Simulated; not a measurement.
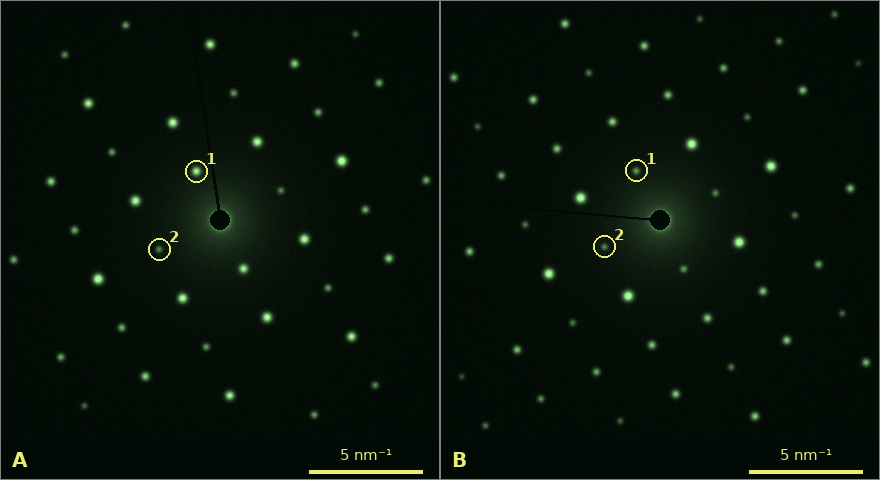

Kinematic electron diffraction patterns (300 kV, B = 0.5 Å², same scale) along [1-10] of the run's own cell, for the start and the end of one relaxation of PtSe2 with the program, DFT, PAW plane waves, r2scan. k mesh 7×7×7. The start is a generated model structure, and the relaxation ends in the nearest stationary point of its symmetry, not necessarily the ground state. Spot 1 is 0 0 -1 and spot 2 is 1 1 -1 in both.

Start structure:

```yaml
crystal:
  lattice:
    - [-2.92509, 2.92509, 3.65504]
    - [2.92509, -2.92509, 3.65504]
    - [2.92509, 2.92509, -3.65504]
  atoms:
    - { symbol: Se, position: [0.62200, 0.12200, 0.74400] }
    - { symbol: Se, position: [0.12200, 0.37800, 0.50000] }
    - { symbol: Se, position: [0.37800, 0.87800, 0.25600] }
    - { symbol: Se, position: [0.87800, 0.62200, 0.50000] }
    - { symbol: Pt, position: [0.25000, 0.25000, 0.00000] }
    - { symbol: Pt, position: [0.75000, 0.75000, 0.00000] }
```

**Which pattern belongs to the start structure, and which to the relaxed one?**

B is the start: its cell gives d(1) = 4.137 Å, d(2) = 3.655 Å and an angle of 90.0°. A is the relaxed structure, with d(1) = 4.168 Å (+0.8 %), d(2) = 3.333 Å (-8.8 %) and 90.0°.

**Name reflections whose intensity changes strongly on relaxation.**

0 0 3 fades out of sight; 0 0 1 goes from 6.1 to 42 % of the strongest spot; 2 2 -1 goes from 3.2 to 12 % of the strongest spot; 0 0 2 goes from 25 to 72 % of the strongest spot.

**What did the relaxation do to the structure and the energy?**

The volume changed by -7.4 % to 19.30 Å³ an atom; with the mean shift removed, the atoms moved by up to 0.48 Å relative to the cell; the space group stayed I4/mcm (No. 140); the free energy fell by 430 meV an atom. Relaxed cell: a = 5.337 Å, b = 5.337 Å, c = 5.337 Å, α = 112.95°, β = 112.95°, γ = 102.71°.

The run behind this (6 atoms in its input) took 4.1 min of wall time on 2 threads of AMD EPYC 7R43 (Zen 3). The command was `dft run input.yaml --threads 2 --pin off --max-ram 3584MiB --backend cpu --events-out ev --progress --plain --runs-dir out`. The host was shared, and the program was a development build.
